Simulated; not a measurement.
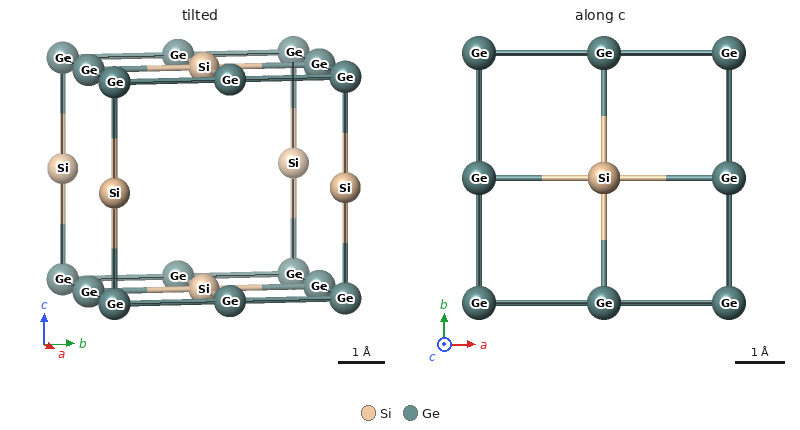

The image is a ball-and-stick drawing of a crystal, viewed slightly off an axis and along the c axis. One conventional unit cell is framed, with atoms on its boundary repeated. Cell: a = 5.16 Å, b = 5.16 Å, c = 4.86 Å, α = 90.00°, β = 90.00°, γ = 90.00°.

Its origin is a random cell made by a generator, so it need not be a real form of the compound. Earlier steps of the study may have refined or changed the cell and positions. The program was used for an electronic-structure calculation on it.

State composition, symmetry and coordination.

The stoichiometry is Si₂Ge₃. It belongs to space group P4/mmm (No. 123) and has a primitive tetragonal lattice. One cell contains 2 Si, 3 Ge, 5 atoms in all. Si takes two kinds of site: 1b with two Ge in a linear arrangement at about 2.4 Å; 1c with four Ge in a square planar arrangement at about 2.6 Å. Ge takes two kinds of site: 1a with four Ge and two Si in a distorted octahedral arrangement (about 2.6 Å to Ge, 2.4 Å to Si); 2f with two Si and two Ge in a square planar arrangement (about 2.6 Å to Si, 2.6 Å to Ge). The bonds build a three-dimensional framework.

The numbers come from an electronic-structure code, DFT PBE, scalar-relativistic, plane waves, PAW, using cutoff 420 eV, Brillouin-zone sampling on an 8×8×8 mesh, Gaussian smearing of 0.1 eV, no spin polarisation.

How large a gap does the method give, if there is one?

No gap: in this calculation bands cross the Fermi level.

How charged are the atoms, by the Bader scheme?

Si +0.07 to +0.11 e; Ge -0.14 to -0.02 e.

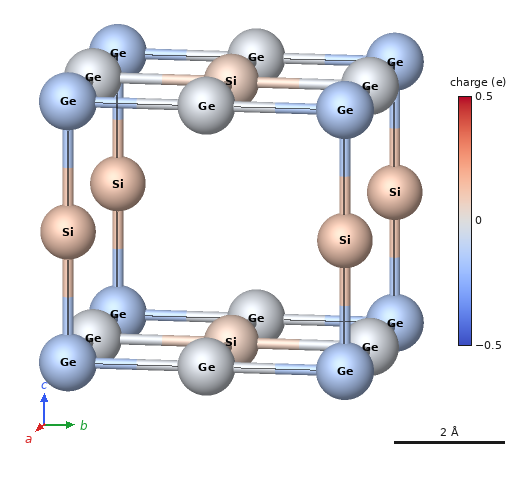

The atoms coloured by those charges. The run's cell of 5 atoms is drawn.

Are forces and stress small enough to call this relaxed?

Yes. All forces vanish to within 0.01 eV/Å. The pressure is 0.0 GPa, close to zero.

The PBE single point behind this (5 atoms in its input) took 94 s on one thread of Arm Neoverse V2, with a peak memory of 0.63 GiB. The command was `dft run input.yaml --threads 1 --pin off --max-ram 2048MiB --backend cpu --events-out ev --progress --plain --runs-dir out`. The host was shared with other jobs. The program was a development build.
